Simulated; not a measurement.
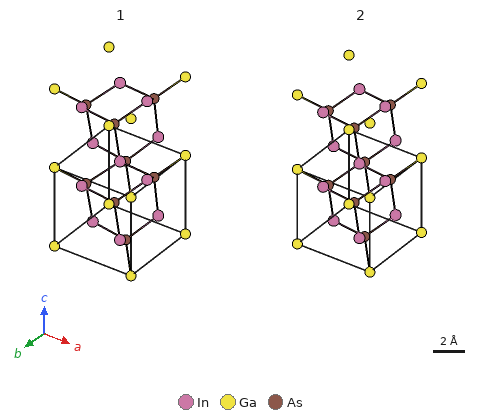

Two geometries of solid In₃GaAs₄ (a generated structure, set up in P-43m) (coarse preliminary run), drawn at one scale. One is the start of a relaxation, the other its converged end. A ball-and-stick model of the cell of the calculation, repeated 1 × 1 × 2 with one cell outlined, seen from a free direction.

The calculation used an electronic-structure code, DFT PBE, scalar-relativistic, plane waves, PAW. (plane-wave cutoff 420 eV; k-point mesh 4 × 4 × 4; occupations gaussian; smearing width 0.1 eV; no spin polarisation; cell and atoms relaxed; force threshold 0.04 eV/Å; at most 70 steps)

### Which of the two is the end point?

Structure 1 is the relaxed one. The energy falls by 180 meV per atom in 2 accepted moves (3 points after the start). The largest force component goes from 0.83 to 0.0095 eV/Å. Pressure: 13.05 GPa at the start and 0.25 GPa at the end. At 1 point the geometry stayed and the basis and grid were re-selected for the new cell (energy shift of 1.0 meV per atom at most each time). The largest moves relative to the cell, 0.10 Å, are those of As atoms. In and Ga stay in place. The drawn cell changes as follows: a = b = c 5.754 → 6.069 Å (+5.5 %); the volume changes by +17.3 %. Near-neighbour distances that change, for instance: As–In 2.492 → 2.665 Å, As–Ga 2.492 → 2.524 Å. Bond angles that change, for instance: As–In–As 109.5° → 113.7°, In–As–In 109.5° → 107.3°, In–As–Ga 109.5° → 111.6°. The space group stays P-43m (No. 215).

Run time: the PBE cell relaxation behind this (8 atoms in its input) took 68 s on one thread of Arm Neoverse V1, with a peak memory of 0.5 GiB. The command was `dft run input.yaml --threads 1 --pin off --max-ram 2560MiB --backend cpu --events-out ev --progress --plain --runs-dir out`. The host was shared with other jobs. The program was a development build.
